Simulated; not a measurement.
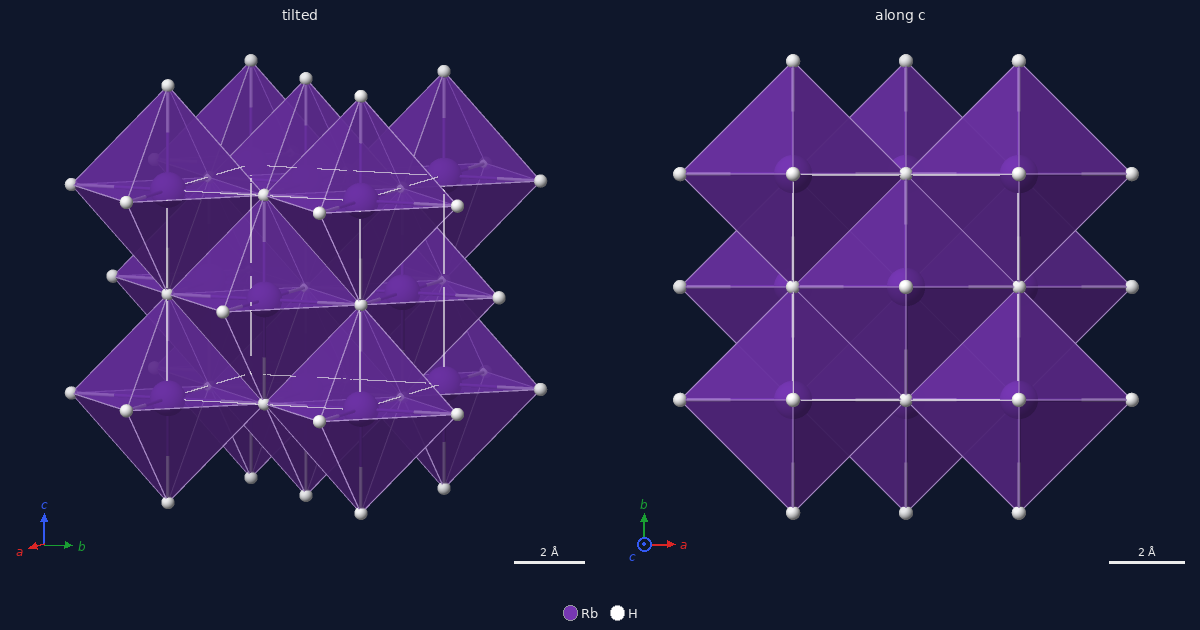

Drawn in the polyhedral manner and seen slightly off an axis and along the c axis. The drawn cell (a repeat of the simulation cell) is drawn as a box. Some neighbours outside the box are added.

RbH, a = 6.051 Å, b = 6.051 Å, c = 6.051 Å, α = 90.00°, β = 90.00°, γ = 90.00°. Within 0.01 Å the space group is Fm-3m (No. 225), face-centred cubic: rock salt (NaCl type). Starting structure: a structure based on an entry of the Crystallography Open Database. Earlier steps of the study may have refined or changed the cell and positions. It was run through an electronic-structure code as a DFT input.

This one geometry was computed with an electronic-structure code (DFT, plane waves, PAW) at three levels of theory: PBE, PBEsol and r2SCAN.

> How does the band gap change with the level of theory?

PBEsol: a gap of 2.73 eV, direct; PBE: a gap of 2.92 eV, direct; r2SCAN: a gap of 3.33 eV, direct.

> Collect the results in a table.

| level | cutoff (eV) | k-mesh of the run's cell | gap (eV) | pressure (GPa) |
| --- | --- | --- | --- | --- |
| PBE | 420 | 8×8×8 | 2.92 | 0.0 |
| PBEsol | 420 | 8×8×8 | 2.73 | -0.7 |
| r2SCAN | 500 | 8×8×8 | 3.33 | -0.3 |

Gaps are taken on the k-mesh, the band path or extra points of each run.

Wall time of the runs with 2 atoms in the input: PBEsol single point, 18 s; PBE single point, 19 s; r2SCAN single point, 37 s. They ran on one thread of Arm Neoverse V1. Each time covers all that its run computed. The hosts were shared with other jobs. The program was a development build.
